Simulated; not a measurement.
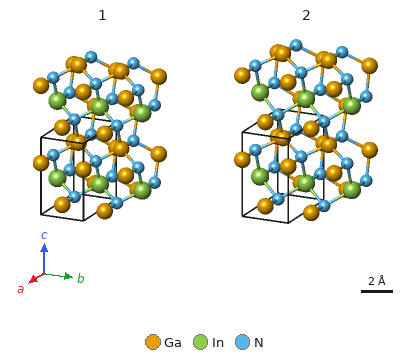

Two geometries of a crystal of InGa$_{3}$N$_{4}$ (a generated structure, set up in Pm), drawn at one scale. One is the start of a relaxation, the other its converged end. The picture is a ball-and-stick view of the cell of the calculation, repeated 1 × 2 × 2 with one cell outlined, seen from a free direction.

Method: DFT, PBE, plane waves, PAW. Set-up: plane-wave cutoff 420 eV; k-point mesh 6 × 8 × 4; occupations fermi dirac; smearing width 0.02 eV; no spin polarisation; cell and atoms relaxed; force threshold 0.005 eV/Å.

Question: Which geometry has the lower energy?

Answer: Structure 2 is the relaxed one. The energy falls by 4.634 eV per cell of the calculation in 7 accepted moves (9 points after the start). Largest force component: 5.3 eV/Å at the start, 0.0029 eV/Å at the end. The pressure goes from 69.18 to 0.01 GPa. The SCF was repeated twice at an unchanged geometry on a basis and grid sized afresh for the cell, which shifted the energy by 0.177 eV per cell of the calculation at most. The largest move relative to the cell is that of an N atom, 0.16 Å along −a. By element the largest moves are N 0.16 Å, Ga 0.04 Å, In 0.01 Å. Cell: a 4.983 → 5.382 Å (+8.0 %), b 3.051 → 3.299 Å (+8.1 %), c 5.285 → 5.751 Å (+8.8 %). Volume +27.1 %. Among the contacts that change: In–N 1.869 → 2.174 Å, In–N 1.869 → 2.147 Å, In–N 1.869 → 2.116 Å, Ga–N 1.869 → 2.017 Å. Among the angles between lasting bonds that change: In–N–In 109.5° → 102.4°, N–In–N 109.5° → 102.4°, Ga–N–Ga 109.5° → 114.7°. The space group stays Pm (No. 6). Cost: 63 s on 4 threads of Arm Neoverse V2 (shared host), peak memory 0.55 GiB.
